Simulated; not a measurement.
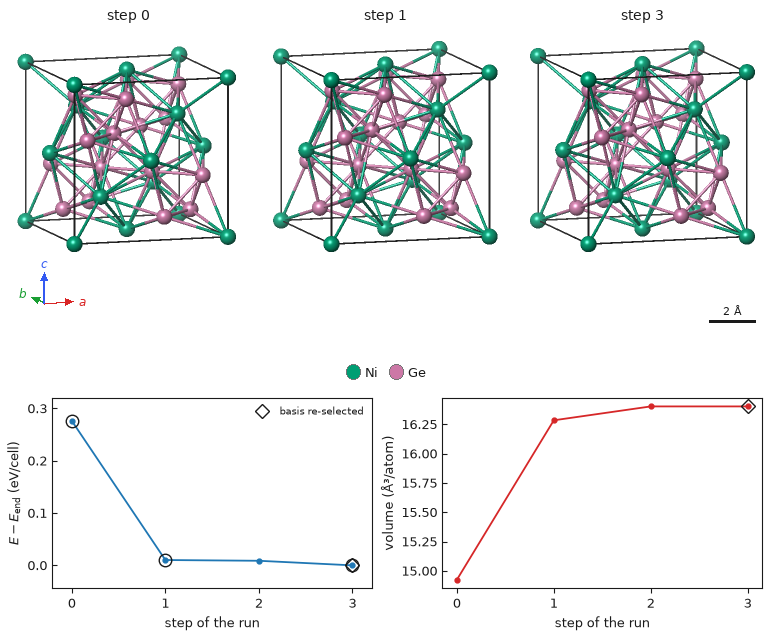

Frames of a relaxation of solid NiGe₂ (built on the cubic Laves (C15)_227 type) (coarse preliminary run), marked on the history of the run. The picture is a ball-and-stick view of the conventional cell (4 times the calculation's cell), seen slightly off an axis. Lengths and directions refer to the drawn axes.

Case: cubic Laves (C15) type (Fd-3m, No. 227).

Method: DFT r2SCAN, scalar-relativistic, plane waves, PAW.

Input
```yaml
crystal:
  lattice:
    - [0.0, 3.5508618524, 3.5508618524]
    - [3.5508618524, 0.0, 3.5508618524]
    - [3.5508618524, 3.5508618524, 0.0]
  atoms:
    - { symbol: Ni, position: [0.0, 0.0, 0.0] }
    - { symbol: Ni, position: [0.25, 0.25, 0.25] }
    - { symbol: Ge, position: [0.625, 0.625, 0.625] }
    - { symbol: Ge, position: [0.125, 0.625, 0.625] }
    - { symbol: Ge, position: [0.625, 0.625, 0.125] }
    - { symbol: Ge, position: [0.625, 0.125, 0.625] }
basis:
  ecutwfc: 500
kpoints:
  mp_grid: { grid: [4, 4, 4] }
hamiltonian:
  xc: r2scan
scf:
  occupations: { method: gaussian, width: 0.1 }
  lower_state_search: "off"
output:
  forces: true
  stress: true
  eigenvalues: true
relax:
  adjacent_minimum: "off"
  f_tol: 0.04
  max_steps: 70
  cell: { stress_tol: 0.4 }
```

Run as
```bash
dft run input.yaml --threads 1 --pin off --max-ram 3072MiB --backend cpu --events-out ev --progress --plain --runs-dir out
```

Q: What happens along the run?

A: Over 2 accepted moves (3 points after the start) the energy falls by 0.276 eV per cell of the calculation. All forces vanish by symmetry, so only the cell relaxes. Pressure: 10.68 GPa at the start and 0.17 GPa at the end. At 1 point the geometry stayed and the basis and grid were re-selected for the new cell (energy shift of 8.7 meV per cell of the calculation at most each time). The atoms keep their places relative to the cell (all moves are under 0.005 Å). The volume changes by +9.9 %, with a = b = c 7.102 → 7.329 Å (+3.2 %). Among the contacts that change: Ni1–Ni2 3.075 → 3.174 Å, Ni1–Ge3 2.944 → 3.038 Å, Ge3–Ge4 2.511 → 2.591 Å. The space group stays Fd-3m (No. 227). Cost: 36 s on 1 thread of Arm Neoverse V2, with other jobs on the host, peak memory 0.66 GiB. Energy changes below include the shifts from bases selected anew. From step 0 to 1: volume +9.1 %, energy −0.266 eV per cell of the calculation. From step 1 to 3: volume +0.7 %, energy −10.2 meV per cell of the calculation.
